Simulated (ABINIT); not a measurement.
# Run report: GaAs, single-point calculation

System: GaAs (Fm-3m, 2 atoms in the cell).
Method: Kohn-Sham DFT of a periodic cell, PBE, JTH PAW PBE v2.0, no spin polarisation (ABINIT 10.8.3).

The structure was built on a prototype by a generator; it need not be a known phase.

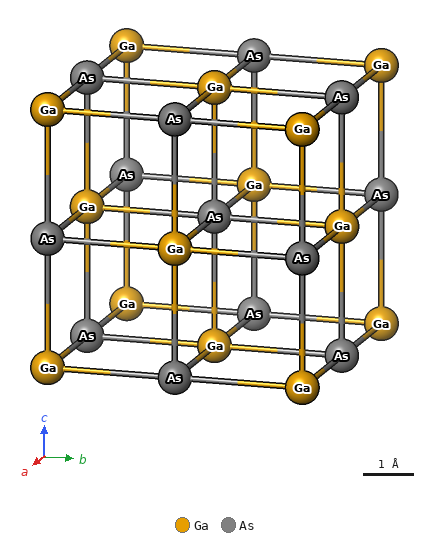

**Figure 1.** The input geometry (ball-and-stick view of the cell 4 times as large as that of the calculation, set on its symmetry axes, seen slightly off an axis). An atom can appear more than once, as a periodic image.

### Key numbers

- outcome: converged
- space group (tolerance 0.01 Å): Fm-3m (225)
- electrons treated: 28
- free energy: −5250.4112 eV
- Fermi energy: 5.763 eV
- gap on the k-point mesh: none (metallic)
- pressure: −0.07 GPa
- largest force (length of the vector): under 0.001 eV/Å
- hardware: 1 thread of Arm Neoverse V1, 24 GiB of memory available, shared host
- wall time: 22 s
- peak memory: 0.1 GiB

### Input file
```
# Pseudopotentials
pp_dirpath "./"
pseudos "Ga.GGA_PBE-JTH.xml, As.GGA_PBE-JTH.xml"

# Structure
acell 3*1.0
rprim
     0.0000000000     5.0944937621     5.0944937621
     5.0944937621     0.0000000000     5.0944937621
     5.0944937621     5.0944937621     0.0000000000
ntypat 2
znucl 31 33
natom 2
typat 1 2
xred
     0.0000000000     0.0000000000     0.0000000000
     0.5000000000     0.5000000000     0.5000000000

# Plane-wave basis
ecut 462.593566 eV
pawecutdg 34.0
pawxcdev 0

# k points
kptopt 1
ngkpt 9 9 9
nshiftk 1
shiftk 0.0 0.0 0.0

# Exchange and correlation
ixc 11

# Bands and occupations
nband 18
occopt 3
tsmear 0.05 eV

# SCF cycle
nstep 100
tolvrs 1.0e-9

# Output
iomode 3
prtwf 0
prtden 0
prteig 0
prtebands 0
```

Launched with:
```bash
abinit run.abi > log 2>&1
```

### Output
```
.Version 10.8.3 of ABINIT
 Symmetries : space group Fm -3 m (#225); Bravais cF (face-center cubic)
================================================================================
 Values of the parameters that define the memory need of the present run
     intxc =       0    ionmov =       0      iscf =      17    lmnmax =      18
     lnmax =       6     mgfft =      30  mpssoang =       3    mqgrid =    3001
     natom =       2  nloc_mem =       2    nspden =       1   nspinor =       1
    nsppol =       1      nsym =      48    n1xccc =       1    ntypat =       2
    occopt =       3   xclevel =       2
       mpw =         903          nfft =       27000          nkpt =          35
 PAW method is used; the additional fine FFT grid is defined by:
   mgfftf=        40    nfftf =     64000
================================================================================
================================================================================

--------------------------------------------------------------------------------
------------- Echo of variables that govern the present computation ------------
--------------------------------------------------------------------------------
 -outvars: echo values of preprocessed input variables --------
            acell      1.0000000000E+00  1.0000000000E+00  1.0000000000E+00 Bohr
              amu      6.97230000E+01  7.49215900E+01
             ecut      1.70000000E+01 Hartree
              ixc          11
         kptrlatt        9    0    0      0    9    0      0    0    9
          kptrlen      6.48423195E+01
            natom           2
            nband          18
            ngfft          30      30      30
          ngfftdg          40      40      40
             nkpt          35
            nstep         100
             nsym          48
           ntypat           2
           occopt           3
        pawecutdg      3.40000000E+01 Hartree
         pawxcdev           0
           prtden           0
        prtebands           0
           prteig           0
            prtwf           0
            rprim      0.0000000000E+00  5.0944937621E+00  5.0944937621E+00
                       5.0944937621E+00  0.0000000000E+00  5.0944937621E+00
                       5.0944937621E+00  5.0944937621E+00  0.0000000000E+00
          spgroup         225
           tolvrs      1.00000000E-09
           tsmear      1.83746611E-03 Hartree
            typat      1  2
           useylm           1
           xangst      0.0000000000E+00  0.0000000000E+00  0.0000000000E+00
                       2.6958899982E+00  2.6958899982E+00  2.6958899982E+00
            xcart      0.0000000000E+00  0.0000000000E+00  0.0000000000E+00
                       5.0944937621E+00  5.0944937621E+00  5.0944937621E+00
             xred      0.0000000000E+00  0.0000000000E+00  0.0000000000E+00
                       5.0000000000E-01  5.0000000000E-01  5.0000000000E-01
            znucl       31.00000   33.00000

================================================================================

 chkinp: Checking input parameters for consistency.

================================================================================
== DATASET  1 ==================================================================

--- !DatasetInfo
iteration_state: {dtset: 1, }
dimensions: {natom: 2, nkpt: 35, mband: 18, nsppol: 1, nspinor: 1, nspden: 1, mpw: 903, }
cutoff_energies: {ecut:  17.0, pawecutdg:  34.0, }
electrons: {nelect:   2.80000000E+01, charge:   0.00000000E+00, occopt:   3.00000000E+00, tsmear:   1.83746611E-03, }
meta: {optdriver: 0, ionmov: 0, optcell: 0, iscf: 17, paral_kgb: 0, }
...

 Exchange-correlation functional for the present dataset will be:
  GGA: Perdew-Burke-Ernzerhof functional - ixc=11
  J.P.Perdew, K.Burke, M.Ernzerhof, PRL 77, 3865 (1996)

 Real(R)+Recip(G) space primitive vectors, cartesian coordinates (Bohr,Bohr^-1):
 R(1)=  0.0000000  5.0944938  5.0944938  G(1)= -0.0981452  0.0981452  0.0981452
 R(2)=  5.0944938  0.0000000  5.0944938  G(2)=  0.0981452 -0.0981452  0.0981452
 R(3)=  5.0944938  5.0944938  0.0000000  G(3)=  0.0981452  0.0981452 -0.0981452
 Unit cell volume ucvol=  2.6444362E+02 bohr^3
 Angles (23,13,12)=  6.00000000E+01  6.00000000E+01  6.00000000E+01 degrees

 Coarse grid specifications (used for wave-functions):

 getcut: wavevector=  0.0000  0.0000  0.0000  ngfft=  30  30  30
         ecut(hartree)=     17.000   => boxcut(ratio)=   2.24594

 getcut : COMMENT -
  Note that boxcut > 2.2 ; recall that boxcut=Gcut(box)/Gcut(sphere) = 2
  is sufficient for exact treatment of convolution.
  Such a large boxcut is a waste : you could raise ecut
  e.g. ecut=   21.437998 Hartrees makes boxcut=2

 Fine grid specifications (used for densities):

 getcut: wavevector=  0.0000  0.0000  0.0000  ngfft=  40  40  40
         ecut(hartree)=     34.000   => boxcut(ratio)=   2.11514

--- Pseudopotential description ------------------------------------------------
- pspini: atom type   1  psp file is ./Ga.GGA_PBE-JTH.xml
 Pseudopotential format is: paw10
 basis_size (lnmax)=  6 (lmn_size= 18), orbitals=   0   0   1   1   2   2
 Spheres core radius: rc_sph= 2.10359248
 Shapefunction is BESSEL type: shapef(r,l)=aa(1,l)*jl(q(1,l)*r)+aa(2,l)*jl(q(2,l)*r)
 Radius for shape functions =  1.80829011
 Compensation charge density is not taken into account in XC energy/potential

- pspini: atom type   2  psp file is ./As.GGA_PBE-JTH.xml
 Pseudopotential format is: paw10
 basis_size (lnmax)=  6 (lmn_size= 18), orbitals=   0   0   1   1   2   2
 Spheres core radius: rc_sph= 2.10391912
 Shapefunction is BESSEL type: shapef(r,l)=aa(1,l)*jl(q(1,l)*r)+aa(2,l)*jl(q(2,l)*r)
 Radius for shape functions =  1.70360438
 Compensation charge density is not taken into account in XC energy/potential

   1.31748582E+03                                ecore*ucvol(ha*bohr**3)
--------------------------------------------------------------------------------

================================================================================

--- !BeginCycle
iteration_state: {dtset: 1, }
solver: {iscf: 17, nstep: 100, nline: 4, wfoptalg: 10, }
tolerances: {tolvrs: 1.00E-09, }
...

     iter   Etot(hartree)      deltaE(h)  residm     nres2
 ETOT  1  -192.01655615785    -1.920E+02 1.657E+01 1.022E+00
 ETOT  2  -192.95041118051    -9.339E-01 3.677E-02 2.380E-01
 ETOT  3  -192.94905028635     1.361E-03 1.005E-02 4.485E-02
 ETOT  4  -192.94902493405     2.535E-05 2.044E-03 3.262E-03
 ETOT  5  -192.94904545806    -2.052E-05 1.168E-03 1.438E-03
 ETOT  6  -192.94905178120    -6.323E-06 1.681E-04 1.472E-04
 ETOT  7  -192.94905164736     1.338E-07 5.758E-05 6.030E-06
 ETOT  8  -192.94905176074    -1.134E-07 2.089E-05 2.139E-07
 ETOT  9  -192.94905176077    -2.728E-11 1.366E-05 4.405E-08
 ETOT 10  -192.94905176068     8.143E-11 9.459E-06 3.624E-10

 At SCF step   10       nres2   =  3.62E-10 < tolvrs=  1.00E-09 =>converged.

 Cartesian components of stress tensor (hartree/bohr^3)
  sigma(1 1)=  2.36470709E-06  sigma(3 2)=  0.00000000E+00
  sigma(2 2)=  2.36470709E-06  sigma(3 1)=  0.00000000E+00
  sigma(3 3)=  2.36470709E-06  sigma(2 1)=  0.00000000E+00

--- !ResultsGS
iteration_state: {dtset: 1, }
comment   : Summary of ground state results
lattice_vectors:
- [  0.0000000,   5.0944938,   5.0944938, ]
- [  5.0944938,   0.0000000,   5.0944938, ]
- [  5.0944938,   5.0944938,   0.0000000, ]
lattice_lengths: [   7.20470,    7.20470,    7.20470, ]
lattice_angles: [ 60.000,  60.000,  60.000, ] # degrees, (23, 13, 12)
lattice_volume:   2.6444362E+02
convergence: {deltae:  8.143E-11, res2:  3.624E-10, residm:  9.459E-06, diffor: null, }
etotal    :  -1.92949052E+02
entropy   :   0.00000000E+00
fermie    :   2.11778786E-01
cartesian_stress_tensor: # hartree/bohr^3
- [  2.36470709E-06,   0.00000000E+00,   0.00000000E+00, ]
- [  0.00000000E+00,   2.36470709E-06,   0.00000000E+00, ]
- [  0.00000000E+00,   0.00000000E+00,   2.36470709E-06, ]
pressure_GPa:  -6.9572E-02
xred      :
- [  0.0000E+00,   0.0000E+00,   0.0000E+00, Ga]
- [  5.0000E-01,   5.0000E-01,   5.0000E-01, As]
cartesian_forces: # hartree/bohr
- [ -0.00000000E+00,  -0.00000000E+00,  -0.00000000E+00, ]
- [ -0.00000000E+00,  -0.00000000E+00,  -0.00000000E+00, ]
force_length_stats: {min:   0.00000000E+00, max:   0.00000000E+00, mean:   0.00000000E+00, }
...

 Integrated electronic density in atomic spheres:
 ------------------------------------------------
 Atom  Sphere_radius  Integrated_density
    1        2.10359         10.97378164
    2        2.10392         12.61159771

================================================================================

 ----iterations are completed or convergence reached----

 Mean square residual over all n,k,spin=   23.913E-09; max=  94.592E-07
 reduced coordinates (array xred) for    2 atoms
       0.000000000000      0.000000000000      0.000000000000
       0.500000000000      0.500000000000      0.500000000000
 rms dE/dt=  0.0000E+00; max dE/dt=  0.0000E+00; dE/dt below (all hartree)
    1       0.000000000000      0.000000000000      0.000000000000
    2       0.000000000000      0.000000000000      0.000000000000

 cartesian coordinates (angstrom) at end:
    1      0.00000000000000     0.00000000000000     0.00000000000000
    2      2.69588999816189     2.69588999816189     2.69588999816189

 cartesian forces (hartree/bohr) at end:
    1     -0.00000000000000    -0.00000000000000    -0.00000000000000
    2     -0.00000000000000    -0.00000000000000    -0.00000000000000
 frms,max,avg= 0.0000000E+00 0.0000000E+00   0.000E+00  0.000E+00  0.000E+00 h/b

 cartesian forces (eV/Angstrom) at end:
    1     -0.00000000000000    -0.00000000000000    -0.00000000000000
    2     -0.00000000000000    -0.00000000000000    -0.00000000000000
 frms,max,avg= 0.0000000E+00 0.0000000E+00   0.000E+00  0.000E+00  0.000E+00 e/A
 length scales=  1.000000000000  1.000000000000  1.000000000000 bohr
              =  0.529177210544  0.529177210544  0.529177210544 angstroms
 Fermi (or HOMO) energy (hartree) =   0.21178   Average Vxc (hartree)=  -0.36693
 Eigenvalues (hartree) for nkpt=  35  k points:
 kpt#   1, nband= 18, wtk=  0.00137, kpt=  0.0000  0.0000  0.0000 (reduced coord)
  -1.08759   -1.08759   -1.08744   -1.08744   -1.08744   -0.33005   -0.33005   -0.32948
  -0.32948   -0.32948   -0.26876    0.20696    0.21344    0.21344    0.21344    0.48152
   0.48152    0.48152
      occupation numbers for kpt#   1
   2.00000    2.00000    2.00000    2.00000    2.00000    2.00000    2.00000    2.00000
   2.00000    2.00000    2.00000    1.86452    0.57656    0.57656    0.57656    0.00000
   0.00000    0.00000
 prteigrs : prtvol=0 or 1, do not print more k-points.

--- !EnergyTerms
iteration_state     : {dtset: 1, }
comment             : Components of total free energy in Hartree
kinetic             :  8.79353404318733E+00
hartree             :  5.34338624859980E+01
xc                  : -3.73595633474938E+00
Ewald energy        : -1.09502120646994E+02
psp_core            :  4.98210468476065E+00
local_psp           : -1.45021427971957E+02
PAW spherical_terms : -1.89862518111981E+00
internal            : -1.92948628920874E+02
'-kT*entropy'       : -4.13232510647686E-04
total_energy        : -1.92949042153385E+02
total_energy_eV     : -5.25041091182783E+03
...

--- !EnergyTermsDC
iteration_state     : {dtset: 1, }
comment             : '"Double-counting" decomposition of free energy'
band_energy         : -1.40035416236454E+01
Ewald energy        : -1.09502120646994E+02
psp_core            :  4.98210468476065E+00
xc_dc               : -5.23844195796794E+01
PAW spherical_terms : -2.20406613626158E+01
internal            : -1.92948638528174E+02
'-kT*entropy'       : -4.13232510647686E-04
total_energy_dc     : -1.92949051760685E+02
total_energy_dc_eV  : -5.25041117325578E+03
...

--- !EnergyTermsWithPAWCore
iteration_state     : {dtset: 1, }
comment             : 'Components of total free energy, including PAW core contributions'
Total energy        : -4.20502351974258E+03
Total energy DC     : -4.20502352934988E+03
Total energy (eV)   : -1.14424519169150E+05
Total energy DC (eV): -1.14424519430578E+05
...

 Cartesian components of stress tensor (hartree/bohr^3)
  sigma(1 1)=  2.36470709E-06  sigma(3 2)=  0.00000000E+00
  sigma(2 2)=  2.36470709E-06  sigma(3 1)=  0.00000000E+00
  sigma(3 3)=  2.36470709E-06  sigma(2 1)=  0.00000000E+00

-Cartesian components of stress tensor (GPa)         [Pressure= -6.9572E-02 GPa]
- sigma(1 1)=  6.95720846E-02  sigma(3 2)=  0.00000000E+00
- sigma(2 2)=  6.95720846E-02  sigma(3 1)=  0.00000000E+00
- sigma(3 3)=  6.95720846E-02  sigma(2 1)=  0.00000000E+00

== END DATASET(S) ==============================================================
================================================================================

 -outvars: echo values of variables after computation  --------
            acell      1.0000000000E+00  1.0000000000E+00  1.0000000000E+00 Bohr
           etotal     -1.9294905176E+02
            fcart     -0.0000000000E+00 -0.0000000000E+00 -0.0000000000E+00
                      -0.0000000000E+00 -0.0000000000E+00 -0.0000000000E+00
            rprim      0.0000000000E+00  5.0944937621E+00  5.0944937621E+00
                       5.0944937621E+00  0.0000000000E+00  5.0944937621E+00
                       5.0944937621E+00  5.0944937621E+00  0.0000000000E+00
           strten      2.3647070909E-06  2.3647070909E-06  2.3647070909E-06
                       0.0000000000E+00  0.0000000000E+00  0.0000000000E+00
           xangst      0.0000000000E+00  0.0000000000E+00  0.0000000000E+00
                       2.6958899982E+00  2.6958899982E+00  2.6958899982E+00
             xred      0.0000000000E+00  0.0000000000E+00  0.0000000000E+00
                       5.0000000000E-01  5.0000000000E-01  5.0000000000E-01
 Calculation completed.
```
